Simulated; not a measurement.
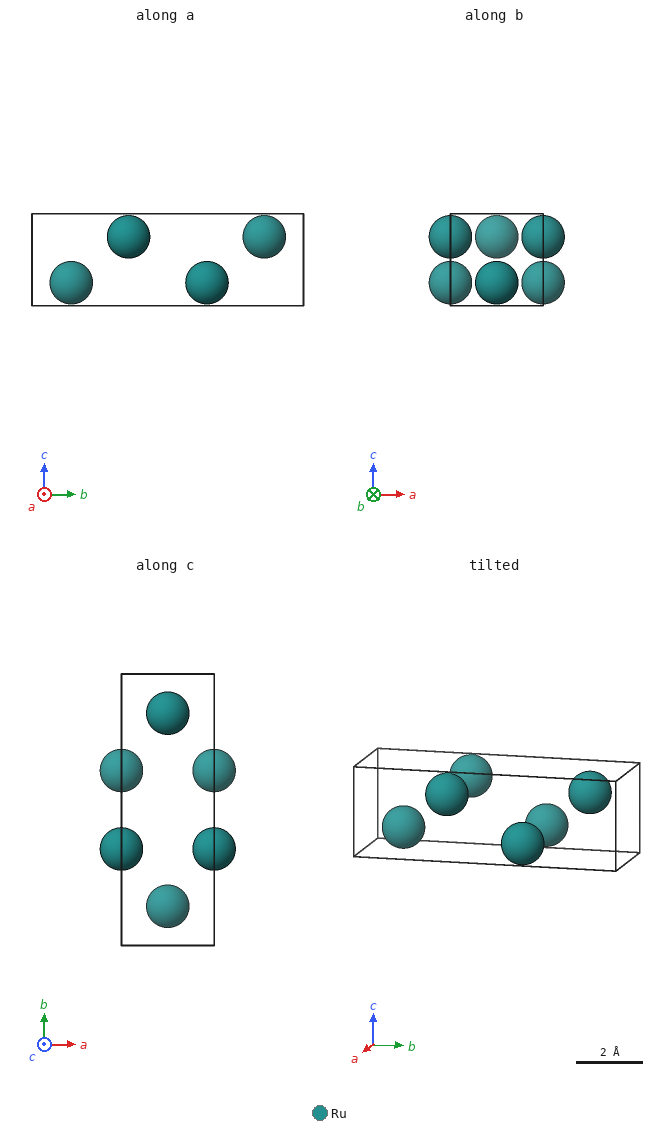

A spheres-only picture of a crystal structure, seen along the a axis, along the b axis, along the c axis and slightly off an axis. The parallelepiped is the conventional unit cell.

Lattice parameters: a = 2.851 Å, b = 8.353 Å, c = 2.825 Å, α = 90.00°, β = 90.00°, γ = 90.00°. Put a along x and b in the xy plane.

Put the structure into a POSCAR file, with free fractional coordinates to two decimals.

Answer.
```
Ru
1.0
     2.851    0.000    0.000
     0.000    8.353    0.000
     0.000    0.000    2.825
Ru
4
Direct
  0.50 0.86 0.75
  0.00 0.64 0.25
  0.00 0.36 0.75
  0.50 0.14 0.25
```

Origin of the cell: a structure type filled with this element by a generator (whether the element takes this form wasn't checked). Earlier steps of the study may have refined or changed the cell and positions. It was the input of a calculation with the program.

At this level of theory the cell isn't at rest (stretched, at -22 GPa), so its distances can differ from those at equilibrium, the more so the softer the solid.

The RPBE equation of state behind this (2 atoms in its input) took 20 s of wall time on 2 threads (processor not recorded). The program was a development build.
